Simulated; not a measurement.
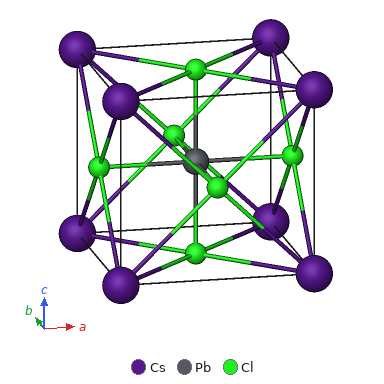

Ball-and-stick drawing of the structure, looking slightly off an axis. The edges of the conventional unit cell are marked.

CsPbCl3, space group P4/mmm (No. 123), a = 5.847 Å, b = 5.847 Å, c = 5.631 Å, α = 90.00°, β = 90.00°, γ = 90.00°. Origin of the cell: a structure type filled with these elements by a generator (whether the compound takes this form wasn't checked). The cell was then strained or its atoms displaced on purpose. A calculation with the program used it as input.

This one geometry was computed with an electronic-structure code (DFT, plane waves, PAW) at three levels of theory: HSE06, r2SCAN and PBE. It was relaxed with r2SCAN and then strained.

**How does the band gap change with the level of theory?**

PBE: a gap of 2.18 eV, direct; r2SCAN: a gap of 2.56 eV, direct; HSE06: a gap of 2.91 eV, direct.

**Collect the results in a table.**

| level | cutoff (eV) | k-mesh of the run's cell | gap (eV) | pressure (GPa) |
| --- | --- | --- | --- | --- |
| HSE06 | 420 | 4×4×4 | 2.91 | -0.7 |
| r2SCAN | 500 | 4×4×4 | 2.56 | -1.0 |
| PBE | 420 | 4×4×4 | 2.18 | -0.3 |

Gaps are taken on the k-mesh, the band path or extra points of each run.

Wall-clock times with 5 atoms in the input: PBE single point, 2.3 s; r2SCAN single point, 5.5 s; HSE06 single point, 2.6 min. They ran on 2 threads of Intel Xeon 6975P-C (Granite Rapids). This isn't a like-for-like benchmark. The hosts were shared, and the program was a development build.
